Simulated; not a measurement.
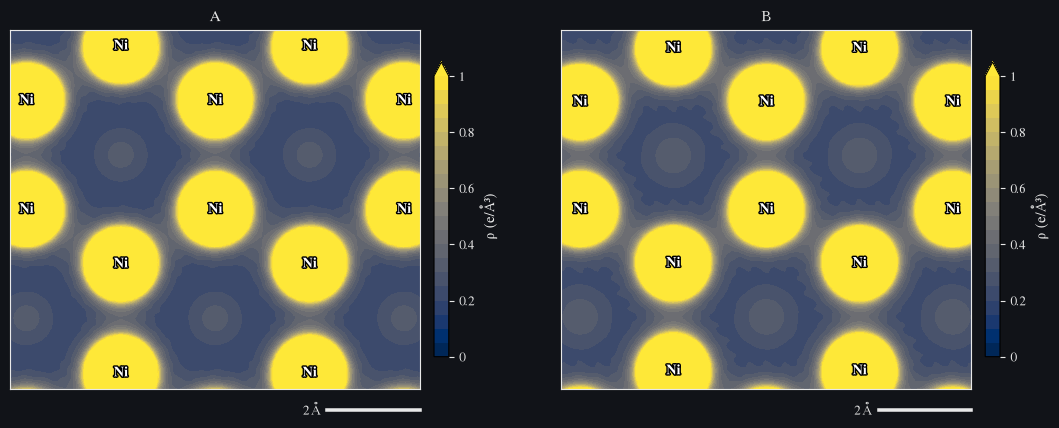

Ni. The valence charge density (pseudo) of two cells that differ in size, on the (001) plane of each (indices in the axes of the calculation cell), at one length scale and on one colour scale; one has 11.4 and the other 11.8 Å³ an atom.

The calculation used DFT, revPBE, plane waves (420 eV) with PAW, scalar-relativistic.

Core electrons are frozen (PAW), and the valence fields are smoothed inside the atomic spheres.

The larger cell:

```
Ni
1.0
     4.07162    0.00000    0.00000
    -2.03581    3.52612    0.00000
     0.00000    0.00000    2.46842
Ni
3
Direct
  0.00000 0.00000 0.00000
  0.33333 0.66667 0.50000
  0.66667 0.33333 0.50000
```

The smaller cell: a = 4.019 Å, b = 4.019 Å, c = 2.436 Å, α = 90.00°, β = 90.00°, γ = 120.00°.

**Which is the denser cell? Describe the effect of the change.**

Panel B is the smaller cell, by 4 % in volume. From the larger cell to the smaller, the shortest Ni–Ni contact goes from 2.35 to 2.32 Å, and the density at its midpoint from 0.4 to 0.42 e/Å³.

Run times: of two timed runs behind this (inputs of 3 atoms), the shorter needed 14 s of wall time and the longer 18 s, on 2 threads of Arm Neoverse V2. Of these: revPBE equation of state, 14 s. The hosts were shared, so the times are rough. The program was a development build.
